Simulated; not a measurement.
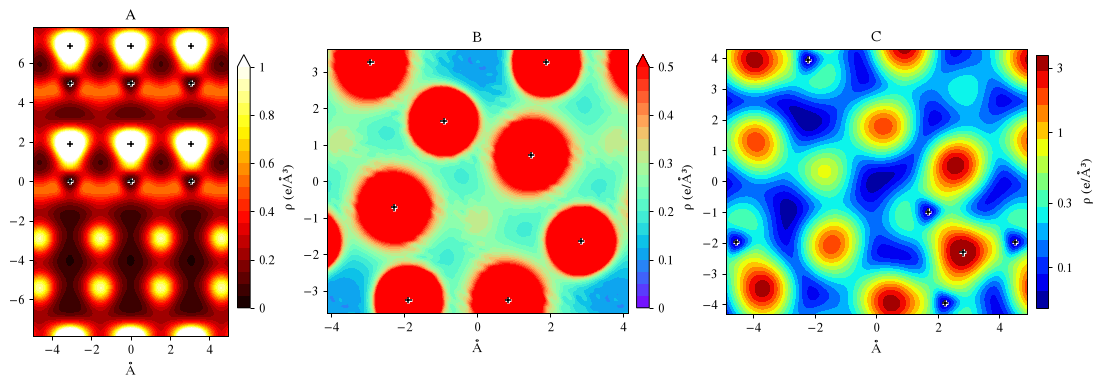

The valence pseudo-density of 3 systems, each on a plane through atoms (crosses mark nuclei in the plane).

The calculation used DFT, PBE, plane-wave PAW, default files, scalar-relativistic, frozen cores.

System 1: SiC, the (010) plane of the conventional cell. Space group P6₃mc; computed pressure about 6 GPa in this cell.

System 2: Ti5Ge3, the (001) plane of the conventional cell. Space group P6₃/mcm; computed pressure about 4 GPa in this cell; computed without spin polarisation.

System 3: Si3N4, the (111) plane of the conventional cell. Space group I-42d; computed pressure about 7 GPa in this cell.

```yaml
crystal:
  lattice:
    - [6.47470, 0.00000, 0.00000]
    - [0.00000, 6.47470, 0.00000]
    - [0.00000, 0.00000, 6.34521]
  atoms:
    - { symbol: Si, position: [0.87400, 0.25000, 0.12500] }
    - { symbol: Si, position: [0.37400, 0.75000, 0.62500] }
    - { symbol: Si, position: [0.25000, 0.12600, 0.87500] }
    - { symbol: Si, position: [0.75000, 0.62600, 0.37500] }
    - { symbol: Si, position: [0.12600, 0.75000, 0.12500] }
    - { symbol: Si, position: [0.62600, 0.25000, 0.62500] }
    - { symbol: Si, position: [0.25000, 0.37400, 0.37500] }
    - { symbol: Si, position: [0.75000, 0.87400, 0.87500] }
    - { symbol: Si, position: [0.50000, 0.00000, 0.25000] }
    - { symbol: Si, position: [0.00000, 0.50000, 0.75000] }
    - { symbol: Si, position: [0.00000, 0.00000, 0.50000] }
    - { symbol: Si, position: [0.50000, 0.50000, 0.00000] }
    - { symbol: N, position: [0.27999, 0.53101, 0.15440] }
    - { symbol: N, position: [0.77999, 0.03101, 0.65440] }
    - { symbol: N, position: [0.03101, 0.22001, 0.34560] }
    - { symbol: N, position: [0.53101, 0.72001, 0.84560] }
    - { symbol: N, position: [0.72001, 0.46899, 0.15440] }
    - { symbol: N, position: [0.22001, 0.96899, 0.65440] }
    - { symbol: N, position: [0.46899, 0.27999, 0.84560] }
    - { symbol: N, position: [0.96899, 0.77999, 0.34560] }
    - { symbol: N, position: [0.27999, 0.96899, 0.09560] }
    - { symbol: N, position: [0.77999, 0.46899, 0.59560] }
    - { symbol: N, position: [0.03101, 0.27999, 0.90440] }
    - { symbol: N, position: [0.53101, 0.77999, 0.40440] }
    - { symbol: N, position: [0.72001, 0.03101, 0.09560] }
    - { symbol: N, position: [0.22001, 0.53101, 0.59560] }
    - { symbol: N, position: [0.46899, 0.22001, 0.40440] }
    - { symbol: N, position: [0.96899, 0.72001, 0.90440] }
```

### Match each panel to its system.

Panel A is system 1, SiC: the plane holds Si and C. Si–C (1.88 Å): ρ is about 0.9 e/Å³ halfway. Panel B is system 2, Ti5Ge3: the plane holds Ti and Ge. Ti–Ge (2.58 Å): ρ at the midpoint is about 0.31 e/Å³. Panel C is system 3, Si3N4: the plane holds Si and N. Si–N (1.74 Å): the density is about 1.1 e/Å³ at the midpoint.

Timing: 3 timed runs behind this (inputs of 12 to 16 atoms) took 11 to 42 s of wall time each, on 4 threads of Intel Xeon Platinum 8488C (Sapphire Rapids). Launch command: `dft run input.yaml --threads 4 --pin off --max-ram 8192MiB --backend cpu --events-out ev --progress --plain --runs-dir out`. The hosts were shared, and the program was a development build.
